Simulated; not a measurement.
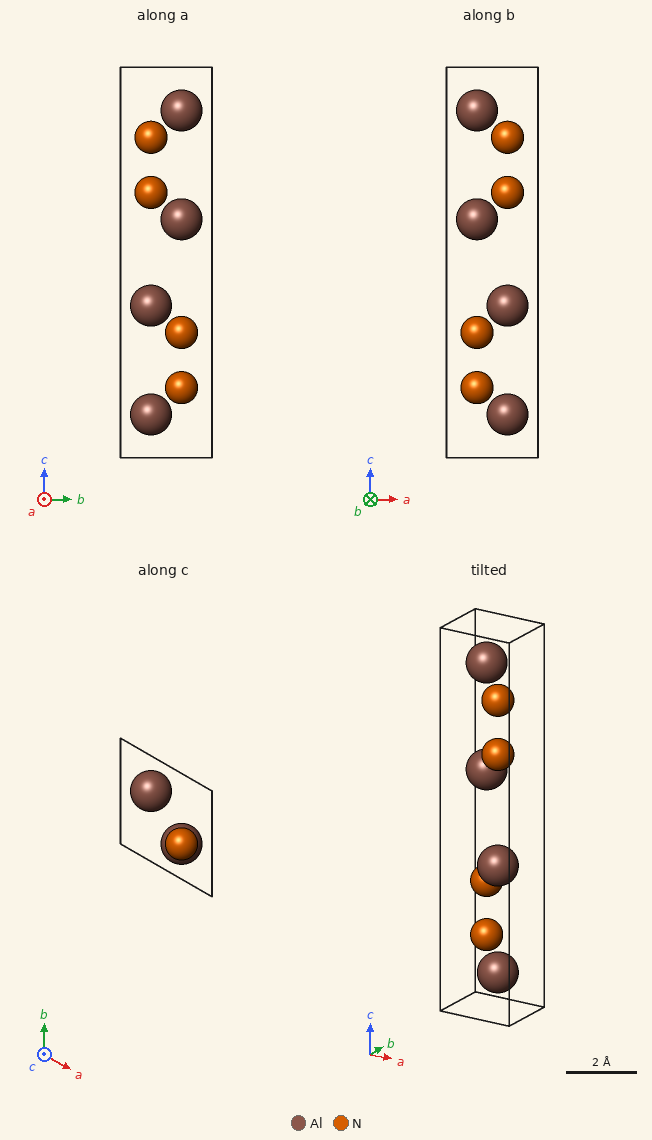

Drawn in the spheres-only manner and seen along the a axis, along the b axis, along the c axis and slightly off an axis. The parallelepiped is the conventional unit cell.

Lattice parameters: a = 3.0499 Å, b = 3.0499 Å, c = 11.2594 Å, α = 90.000°, β = 90.000°, γ = 120.000°.

Q: Reconstruct the structure as a CIF in P1 with every atom of the cell, with free fractional coordinates to two decimals.

A:
```cif
data_structure
_symmetry_space_group_name_H-M 'P 1'
_symmetry_Int_Tables_number 1
_cell_length_a 3.0499
_cell_length_b 3.0499
_cell_length_c 11.2594
_cell_angle_alpha 90.000
_cell_angle_beta 90.000
_cell_angle_gamma 120.000
_cell_volume 90.70
loop_
_atom_site_label
_atom_site_type_symbol
_atom_site_fract_x
_atom_site_fract_y
_atom_site_fract_z
_atom_site_occupancy
Al1 Al 0.3333 0.6667 0.89 1
Al2 Al 0.6667 0.3333 0.39 1
Al3 Al 0.6667 0.3333 0.11 1
Al4 Al 0.3333 0.6667 0.61 1
N1 N 0.3333 0.6667 0.18 1
N2 N 0.6667 0.3333 0.68 1
N3 N 0.6667 0.3333 0.82 1
N4 N 0.3333 0.6667 0.32 1
```

Starting structure: a structure type filled with these elements by a generator (whether the compound takes this form wasn't checked). The picture shows the end point of a geometry optimisation with DFT PBE, scalar-relativistic, plane waves, PAW.

The PBE cell relaxation behind this (8 atoms in its input) needed 52 s of wall time on one thread of Arm Neoverse V2, with a peak memory of 0.4 GiB. The command was `dft run input.yaml --threads 1 --pin off --max-ram 2048MiB --backend cpu --events-out ev --progress --plain --runs-dir out`. The host was shared, so the time is rough. The program was a development build.
